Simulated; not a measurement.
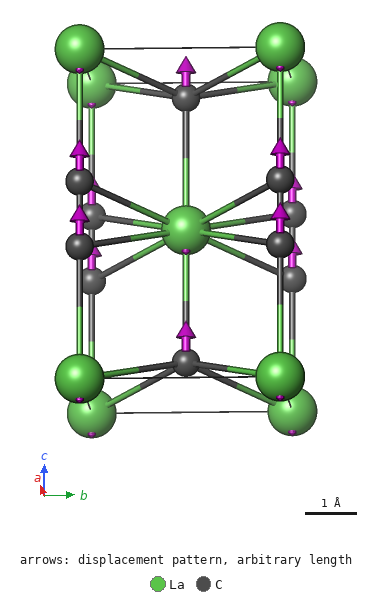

One vibrational mode of a crystal of LaC₂ (a generated structure) at the zone centre. The purple arrows give the relative displacements of the atoms. The picture is a ball-and-stick view of the conventional cell (2 times the calculation's cell), seen from a free direction. Lengths and directions refer to the drawn axes.

Method: DFT PBE, scalar-relativistic, plane waves, PAW. Set-up: plane-wave cutoff 420 eV; k-point mesh 16 × 16 × 16; occupations fermi dirac; smearing width 0.15 eV; no spin polarisation.

The frequencies depend somewhat on the k-mesh and the smearing.

**Give the symmetry, activity and frequency of this mode.**

This is the A₂u mode at 320 cm⁻¹, optical level 2 of 4, counted from below, infrared-active by symmetry. The C sublattice moves against the La sublattice, along c; the kinetic energy is shared as C 85 %, La 15 %. In this calculation the crystal has no gap, so free carriers would screen its infrared response.

The PBE phonon run behind this took 6.9 min (wall time) on one thread of Arm Neoverse V1, with a peak memory of 1.6 GiB. Command: `dft run input.yaml --threads 1 --pin off --max-ram 2048MiB --backend cpu --events-out ev --progress --plain --runs-dir out`. The host was shared, so the time is rough. The program was a development build.
